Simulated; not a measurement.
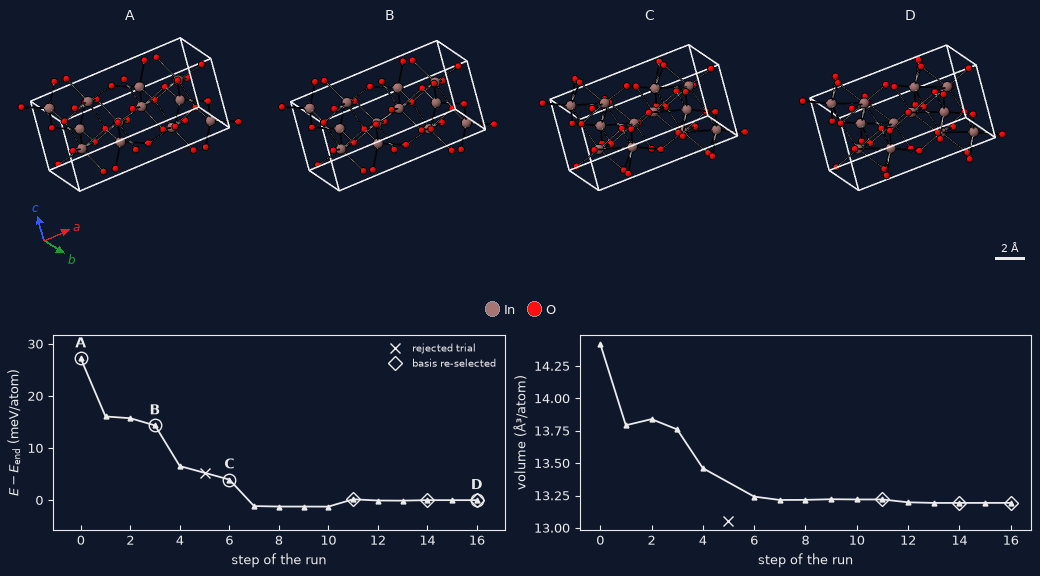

Frames of a relaxation of a crystal of In$_{2}$O$_{3}$ (built on the beta-gallia host type), marked on the history of the run. Style: ball-and-stick. Shown: the conventional cell (2 times the calculation's cell), from a free direction. Lengths and directions refer to the drawn axes.

These are results of DFT, PBEsol, plane waves, PAW, not measurements.

Input file:
```yaml
crystal:
  lattice:
    - [6.6346868967, -1.7121685659, -0.0829577724]
    - [6.6346868967, 1.7121685659, -0.0829577724]
    - [-1.571928875, 0.0, 6.3677867394]
  atoms:
    - { symbol: In, position: [0.3440550712, 0.3440550712, 0.6801369007] }
    - { symbol: In, position: [0.6559449288, 0.6559449288, 0.3198630993] }
    - { symbol: In, position: [0.8987545424, 0.8987545424, 0.1948832975] }
    - { symbol: In, position: [0.1012454576, 0.1012454576, 0.8051167025] }
    - { symbol: O, position: [0.5102425264, 0.5102425264, 0.7547208056] }
    - { symbol: O, position: [0.4897574736, 0.4897574736, 0.2452791944] }
    - { symbol: O, position: [0.8287165642, 0.8287165642, 0.4478743979] }
    - { symbol: O, position: [0.1712834358, 0.1712834358, 0.5521256021] }
    - { symbol: O, position: [0.174407943, 0.174407943, 0.1232562116] }
    - { symbol: O, position: [0.825592057, 0.825592057, 0.8767437884] }
kpoints:
  mp_grid: { grid: [8, 8, 4] }
hamiltonian:
  xc: pbesol
scf:
  occupations: { method: fermi_dirac, width: 0.02 }
relax:
  f_tol: 0.005
  cell: {}
```

Launched with:
```bash
dft run input.yaml --threads 2 --pin off --max-ram 20275MiB --backend cpu --events-out ev --progress --plain --runs-dir out
```

What happens along the run?

Answer. The largest moves relative to the cell, 0.39 Å, are those of O9 and O10. O9 goes along [3 0 2]. Largest moves by element: O 0.39 Å, In 0.37 Å. The drawn cell changes as follows: a 13.270 → 12.115 Å (−8.7 %), b 3.424 → 3.310 Å (−3.3 %), c 6.559 → 6.855 Å (+4.5 %), β 104.6° → 106.3°; the volume changes by −8.5 %. Among the contacts that change: In3–O9 3.363 → 2.509 Å, In1–O7 2.267 → 2.153 Å, In1–O10 2.194 → 2.303 Å, In1–O5 2.135 → 2.061 Å. New bonds form: In3–O9 (3.36 → 2.51 Å), In4–O10 (3.36 → 2.51 Å). Among the angles between lasting bonds that change: O8–In4–O9 127.6° → 147.3°, In2–O7–In3 108.7° → 90.5°, In1–O10–In1 102.6° → 91.9°. The space group stays C2/m (No. 12). Over 12 accepted moves (16 points after the start) the energy falls by 27.2 meV per atom. Largest force component: 0.11 eV/Å at the start, 0.00022 eV/Å at the end. The pressure goes from −5.13 to 0.00 GPa. The line search rejected the trial step at point 5 of the run, counted from 0. The SCF was repeated 3 times at an unchanged geometry on a basis and grid sized afresh for the cell, which shifted the energy by 1.4 meV per atom at most. The run took 2.9 min on 2 threads of AMD EPYC 7R13 Processor (Zen 3) (shared host), peak memory 0.95 GiB. From step 0 to 3: O atoms move most (0.10 Å), volume −4.6 %, energy −12.9 meV per atom. From step 3 to 6: In atoms move most (0.22 Å), volume −3.8 %, energy −10.4 meV per atom. From step 6 to 16: O atoms move most (0.11 Å), volume −0.4 %, energy −4.0 meV per atom.

| step | E − E(0), meV/atom | largest force component, eV/Å | pressure, GPa | volume, Å³/atom | note |
| --- | --- | --- | --- | --- | --- |
| 0 | 0.00 | 0.1090 | -5.13 | 14.423 |  |
| 1 | -11.14 | 0.0913 | 0.69 | 13.792 |  |
| 2 | -11.47 | 0.0752 | 0.10 | 13.840 |  |
| 3 | -12.86 | 0.0510 | -0.05 | 13.760 |  |
| 4 | -20.66 | 0.1867 | -0.62 | 13.461 |  |
| 5 | -21.95 | 0.7267 | 1.32 | 13.050 | rejected |
| 6 | -23.24 | 0.3028 | 1.29 | 13.242 |  |
| 7 | -28.33 | 0.0506 | 0.09 | 13.216 |  |
| 8 | -28.43 | 0.0290 | -0.01 | 13.216 |  |
| 9 | -28.43 | 0.0169 | -0.02 | 13.221 |  |
| 10 | -28.44 | 0.0008 | 0.00 | 13.220 |  |
| 11 | -27.03 | 0.0032 | -0.21 | 13.220 | same geometry, new basis |
| 12 | -27.27 | 0.0087 | -0.04 | 13.198 |  |
| 13 | -27.29 | 0.0027 | 0.02 | 13.193 |  |
| 14 | -27.20 | 0.0029 | 0.01 | 13.193 | same geometry, new basis |
| 15 | -27.20 | 0.0002 | 0.00 | 13.193 |  |
| 16 | -27.20 | 0.0002 | 0.00 | 13.193 | same geometry, new basis |
